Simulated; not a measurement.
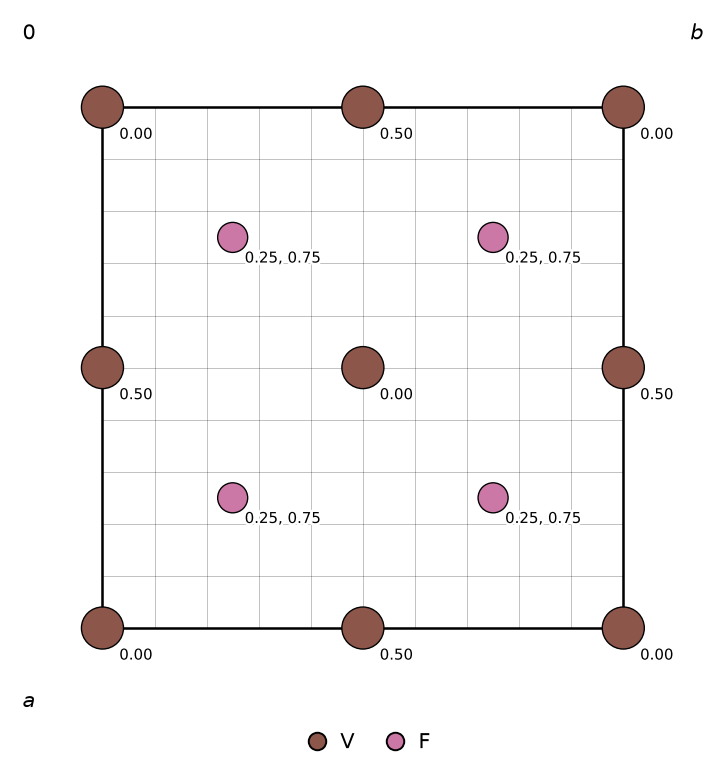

Plan of a unit cell projected along c (a down the page, b across); the numbers are heights as fractions of c, and atoms on the cell's edges are repeated. The grid marks tenths of a and b. Source: the input geometry of an electronic-structure calculation (not necessarily at equilibrium); the starting structure was generated, so it need not be a known form of this composition. Geometry calculated from the standardised cell; symmetry tolerance 0.002 Å.

a = 5.089 Å, b = 5.089 Å, c = 5.089 Å, α = 90.00°, β = 90.00°, γ = 90.00°.

What does the cell contain?

4 V, 8 F: VF2, Z = 4.

Which space group?

Fm-3m, No. 225, face-centred cubic.

Give the fractional coordinates of all atoms, to two places.

```csv
atom,x,y,z
V,0.00,0.00,0.00
F,0.25,0.75,0.75
F,0.25,0.25,0.75
V,0.00,0.50,0.50
F,0.25,0.25,0.25
F,0.25,0.75,0.25
V,0.50,0.00,0.50
F,0.75,0.75,0.25
F,0.75,0.25,0.25
V,0.50,0.50,0.00
F,0.75,0.25,0.75
F,0.75,0.75,0.75
```

Run time: the run behind this (3 atoms in its input, 2 SCF iterations) took 6 s (wall time) on 4 threads of Arm Neoverse N1, with a peak memory of 0.37 GiB. The host was shared, so the time is rough. The program was a development build.
